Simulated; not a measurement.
**WS2: density, localisation and related maps**

The calculation's input:

```
crystal:
  lattice:
    - [4.3765434269, 0.0, 0.0]
    - [-2.1882717134, 3.7901977885, 0.0]
    - [0.0, 0.0, 4.9583171515]
  atoms:
    - { symbol: W, position: [0.0, 0.0, 0.5], spin: 1.51 }
    - { symbol: S, position: [0.3333333333, 0.6666666667, 0.5] }
    - { symbol: S, position: [0.6666666667, 0.3333333333, 0.5] }
basis:
  ecutwfc: 420
kpoints:
  mp_grid: { grid: [12, 12, 10] }
hamiltonian:
  xc: pbe
scf:
  occupations: { method: gaussian, width: 0.1 }
output:
  forces: true
  stress: true
  eigenvalues: true
  populations: true
  write_density: true
  write_potential: true
  elf: true
  volumetric_format: npy
magnetization:
  spin_polarized: true
relax:
  adjacent_minimum: "off"
  f_tol: 0.01
  max_steps: 80
  cell: { stress_tol: 0.05 }
```

Launched as:

```sh
dft run input.yaml --threads 1 --pin off --max-ram 2560MiB --backend cpu --events-out ev --progress --plain --runs-dir out
```

Below, planes, directions and counts refer to the conventional cell (a = 4.35 Å, b = 4.35 Å, c = 2.97 Å, α = 90.00°, β = 90.00°, γ = 120.00°).

The fields are those of the relaxed geometry.

Space group P6/mmm; a structure generated by program, which may or may not match a known phase; the program warned that a starting moment wasn't kept; spin-polarised, but the moments vanished.

All numbers below come from DFT PBE, scalar-relativistic, plane waves, PAW.

The density is the valence pseudo-density of a PAW calculation; it isn't the true density close to the nuclei.

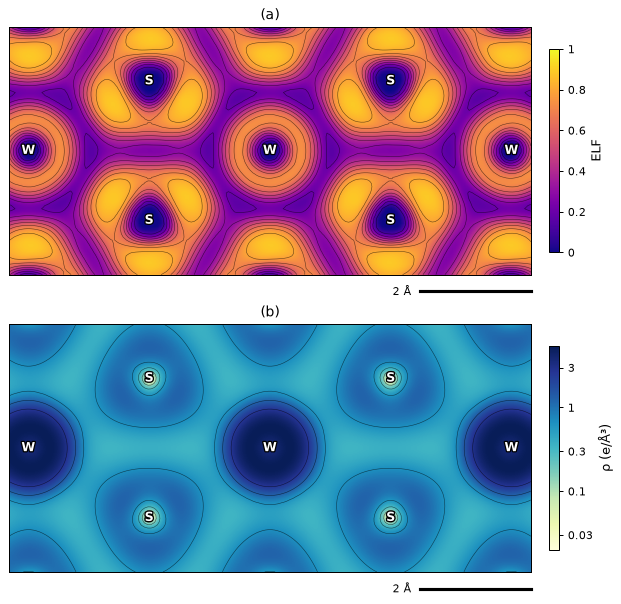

Figure 1. (a) electron localisation function; (b) valence electron density on the (001) plane of the conventional cell.

Read the bonding off the picture.

- Atoms in the plane: W and S.
- W–S (2.51 Å): ρ at the midpoint is about 0.51 e/Å³; the ELF peaks at about 0.90 in the valence shell of S, 0.8 Å from its nucleus, and is about 0.45 at the midpoint.
- Between the atoms the lowest density in this plane is 0.34 e/Å³.
- The features right at W lie inside the PAW spheres, where the map follows smoothed inner orbitals and isn't to be read closely.

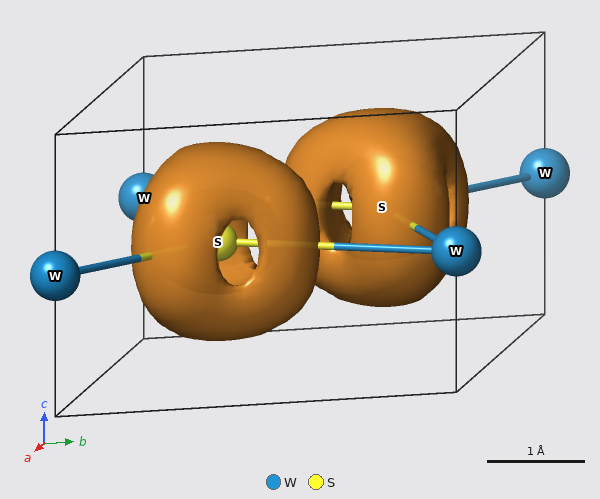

Figure 2. Isosurface of the ELF at 0.75 (orange), seen slightly off an axis. Core shells and regions of very low density are left out. Sticks mark near contacts.

Where are the electrons localised?

The ELF exceeds this value in two regions wrapped around S (the valence shell of each), counted in one cell of 3 atoms. Regions shared between cells count once.


 W–W (2.97 Å): the ELF is about 0.50 at the midpoint.

Does the calculation make it a metal, or give it a gap?

It has no gap at the Fermi level in this calculation; for some compounds with open d or f shells that is a failure of the functional, or of the magnetic order tried, and not a property.

Cost: the PBE cell relaxation behind this (3 atoms in its input) took 6 min on one thread of Intel Xeon Platinum 8259CL (Skylake/Cascade Lake), with a peak memory of 0.63 GiB. The host was shared, and the program was a development build.
